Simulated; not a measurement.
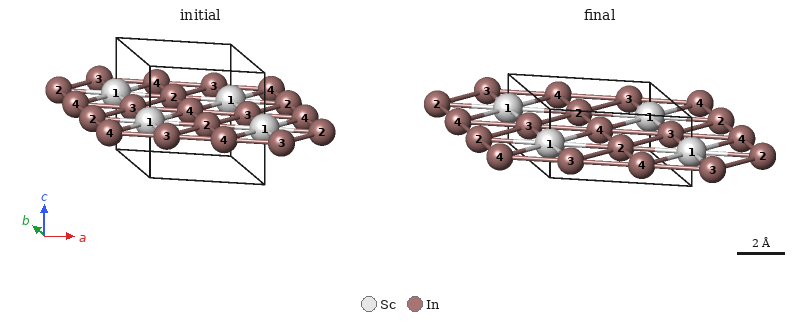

The structure of a crystal of ScIn$_{3}$ (a generated structure, set up in P6/mmm) (coarse preliminary run) before (left) and after (right) a relaxation, at one scale.

Style: ball-and-stick. Shown: the cell of the calculation, slightly off an axis.

Computed with DFT PBE, scalar-relativistic, plane waves, PAW. Settings: plane-wave cutoff 420 eV; k-point mesh 6 × 6 × 4; occupations gaussian; smearing width 0.1 eV; no spin polarisation; cell and atoms relaxed; force threshold 0.04 eV/Å; at most 70 steps.

What changed between the two?

The energy falls by 1842 meV per atom in 15 accepted moves (17 points after the start). All forces vanish by symmetry, so only the cell relaxes. The pressure goes from 39.61 to −0.05 GPa. The SCF was repeated twice at an unchanged geometry on a basis and grid sized afresh for the cell, which shifted the energy by 28.2 meV per atom at most. The atoms keep their places relative to the cell (all moves are under 0.005 Å). The volume changes by −6.1 %, with a = b 5.097 → 6.303 Å (+23.7 %), c 4.992 → 3.064 Å (−38.6 %). Among the contacts that change: In2–In2 4.992 → 3.064 Å, Sc1–Sc1 4.992 → 3.064 Å, In2–In3 2.548 → 3.151 Å, Sc1–In2 2.548 → 3.151 Å. The space group stays P6/mmm (No. 191).

Cost: the PBE cell relaxation behind this (4 atoms in its input) took 2.1 min (wall time) on one thread of Intel Xeon at 2.7 GHz, with a peak memory of 0.44 GiB. The command was `dft run input.yaml --threads 1 --pin off --max-ram 2560MiB --backend cpu --events-out ev --progress --plain --runs-dir out`. The host was shared with other jobs. The program was a development build.
